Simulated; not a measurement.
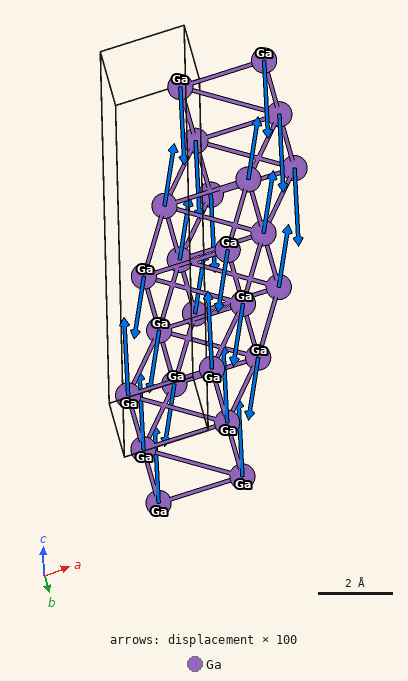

A relaxation of crystalline Ga (a generated structure, set up in P-1) (coarse preliminary run). The starting structure is drawn; blue arrows show the displacements (the part carried along by the change of the cell is left out), magnified 100 times.

A ball-and-stick model of the cell of the calculation, repeated 2 × 3 × 1 with one cell outlined, seen from a free direction.

Computed with DFT PBE, scalar-relativistic, plane waves, PAW. (plane-wave cutoff 420 eV; k-point mesh 8 × 6 × 2; occupations gaussian; smearing width 0.1 eV; no spin polarisation; cell and atoms relaxed; force threshold 0.04 eV/Å; at most 70 steps)

What happened in the run?

Answer. The energy falls by 15.7 meV per atom in 4 accepted moves (6 points after the start). The largest force component goes from 0.037 to 0.0024 eV/Å. Pressure: −0.27 GPa at the start and 0.03 GPa at the end. The line search rejected the trial step at point 2 of the run, counted from 0. The SCF was repeated once at an unchanged geometry on a basis and grid sized afresh for the cell, which shifted the energy by 0.1 meV per atom at most. The largest moves relative to the cell, 0.023 Å, are those of Ga atoms. Cell: a 2.831 → 2.764 Å (−2.4 %), b 2.904 → 2.905 Å (0.0 %), c 10.632 → 10.501 Å (−1.2 %), α 94.5° → 95.1°, β 91.6° → 93.2°, γ 118.2° → 114.7°. Volume −0.8 %. Near-neighbour distances that change, for instance: Ga–Ga 2.944 → 3.062 Å, Ga–Ga 2.831 → 2.764 Å, Ga–Ga 2.859 → 2.810 Å, Ga–Ga 2.800 → 2.773 Å. Among the angles between lasting bonds that change: Ga–Ga–Ga 61.8° → 65.3°, Ga–Ga–Ga 118.2° → 114.7°. The space group stays P-1 (No. 2).

Cost: the PBE cell relaxation behind this (4 atoms in its input) needed 40 s of wall time on one thread of Arm Neoverse V2, with a peak memory of 0.38 GiB. Launch command: `dft run input.yaml --threads 1 --pin off --max-ram 2560MiB --backend cpu --events-out ev --progress --plain --runs-dir out`. The host was shared, so the time is rough. The program was a development build.
